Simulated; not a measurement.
This input was run:

```
crystal:
  lattice:
    - [7.127381, 0.045463, 0.086361]
    - [0.041693, 7.242979, 0.142783]
    - [0.080264, 0.128794, 7.118802]
  atoms:
    - { symbol: Zn, position: [0.7835106298, 0.8367927602, 0.3059443975] }
    - { symbol: Zn, position: [0.4887866667, 0.0712121468, 0.5702599854] }
    - { symbol: Zn, position: [0.9807539053, 0.0522851643, 0.8049220696] }
    - { symbol: Zn, position: [0.2558876023, 0.3503035372, 0.1445926952] }
    - { symbol: Zn, position: [0.205562714, 0.826137859, 0.3081244043] }
    - { symbol: Zn, position: [0.8608597337, 0.3544966709, 0.353759929] }
    - { symbol: Zn, position: [0.2737105477, 0.4239084112, 0.648152805] }
    - { symbol: Zn, position: [0.5042971163, 0.70335868, 0.8555598145] }
    - { symbol: Se, position: [0.7445446495, 0.8639040599, 0.6492079041] }
    - { symbol: Se, position: [0.0028725084, 0.0956290123, 0.1583863586] }
    - { symbol: Se, position: [0.2368377863, 0.8596189924, 0.6540759914] }
    - { symbol: Se, position: [0.0034865411, 0.6004706292, 0.1575044925] }
    - { symbol: Se, position: [0.9532680081, 0.3626044971, 0.6739459727] }
    - { symbol: Se, position: [0.4986001061, 0.8770431648, 0.1394807521] }
    - { symbol: Se, position: [0.4841031348, 0.369579949, 0.8951353507] }
    - { symbol: Se, position: [0.4913465208, 0.3566074877, 0.3900330286] }
basis:
  ecutwfc: 500
kpoints:
  mp_grid: { grid: [3, 4, 4] }
hamiltonian:
  xc: r2scan
scf:
  occupations: { method: gaussian, width: 0.1 }
  n_extra_bands: 8
output:
  forces: true
  stress: true
  eigenvalues: true
  populations: true
  dos:
    method: { smearing: { sigma: 0.1, scheme: gaussian } }
    projected: true
    de: 0.02
```

Command:
```bash
dft run input.yaml --threads 2 --pin off --max-ram 4096MiB --backend cpu --events-out ev --progress --plain --runs-dir out
```

What does the calculation give for the electronic structure?

There is a gap; over the k points computed it is 1.40 eV. By projected weight, the top eV of the valence band is Se 4p almost alone. The upper group of valence states starts about 5.6 eV under the valence-band top, with a gap beneath it; it holds about 48 electrons a cell. Over the range shown, the centre of the Zn 3d weight lies 6.7 eV below the valence-band top, and the shell is essentially full.

The k mesh is coarse for this system.

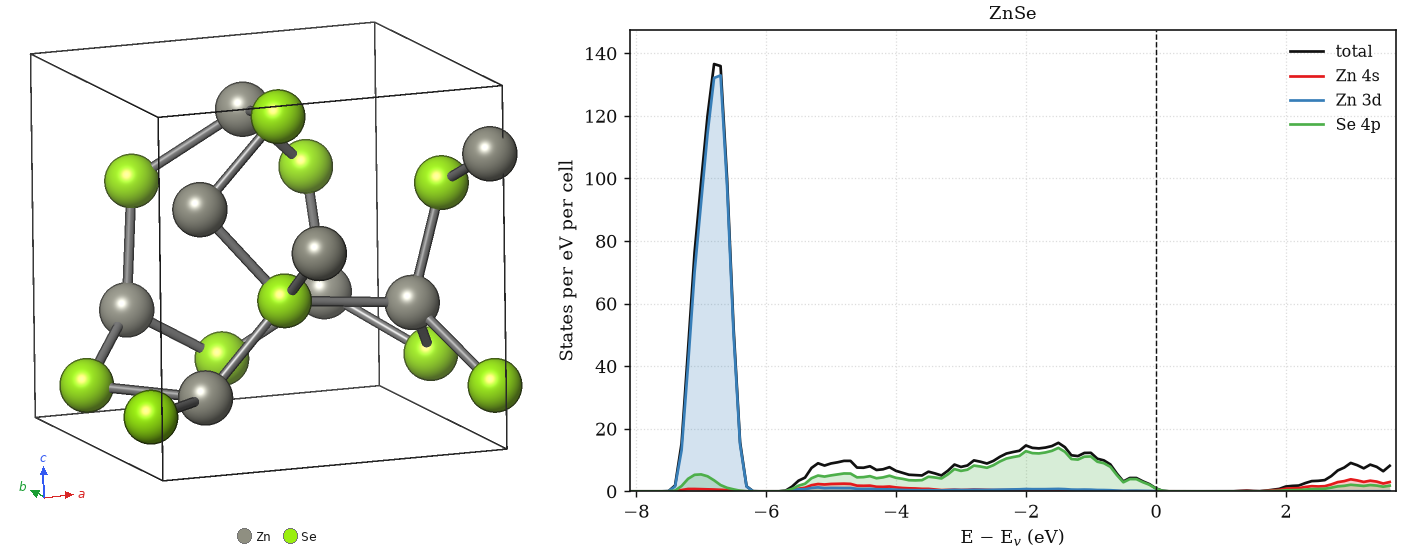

Density of states, beside the structure. Energies are counted from the top of the valence band. The partial curves are projected on Löwdin-orthogonalised atomic shells.

Cost: the r2SCAN single point behind this (16 atoms in its input) needed 79 s of wall time on 2 threads of Intel Xeon 6975P-C (Granite Rapids), with a peak memory of 2.1 GiB. The host was shared with other jobs. The program was a development build.
